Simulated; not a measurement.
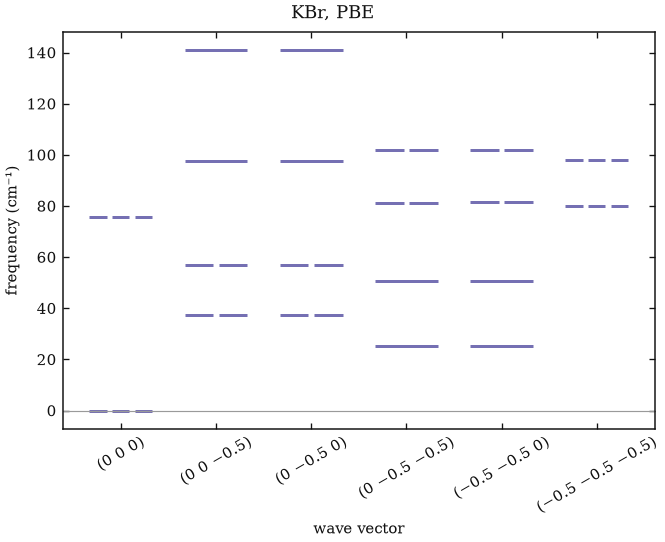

Plotted: phonon frequencies at several wave vectors (in fractions of the reciprocal vectors of the given cell) for KBr, space group Pm-3m (No. 221) (cell built by us, not taken from a database). Imaginary frequencies are drawn as negative.

Starting cell:
```
CELL_PARAMETERS angstrom
4.03826 0.00000 0.00000
0.00000 4.03826 0.00000
0.00000 0.00000 4.03973
ATOMIC_POSITIONS crystal
K 0.50000 0.50000 0.50000
Br 0.00000 0.00000 0.00000
```

Computed with an electronic-structure code: harmonic phonon frequencies at the irreducible points of a q mesh with atoms at rest in the given cell, q in fractions of the reciprocal cell vectors, no long-range term at q = 0, imaginary frequencies are negative, the first points where there are many; plane waves with PAW datasets. Level: PBE, no spin polarisation.

```csv
setting,value
wave cutoff,420 eV
k mesh,6×6×6
occupations,fixed
pressure,0 GPa
phonon method,linear response
q mesh,2×2×2
```

Question: Is the structure dynamically stable by these modes?

Answer: No frequency is imaginary, so the structure is stable to these displacements at the wave vectors computed.

Question: Where does the highest mode lie?

Answer: The highest mode among the wave vectors computed lies at 140.8 cm⁻¹, at (0 0 −0.5) (at the zone centre itself the field of polar modes is left out).

Time and hardware: the PBE phonon run behind this took 2.5 min on one thread of Arm Neoverse V1, with a peak memory of 0.52 GiB. Command: `dft run input.yaml --threads 1 --pin off --max-ram 2560MiB --backend cpu --events-out ev --progress --plain --runs-dir out`. The host was shared, and the program was a development build.
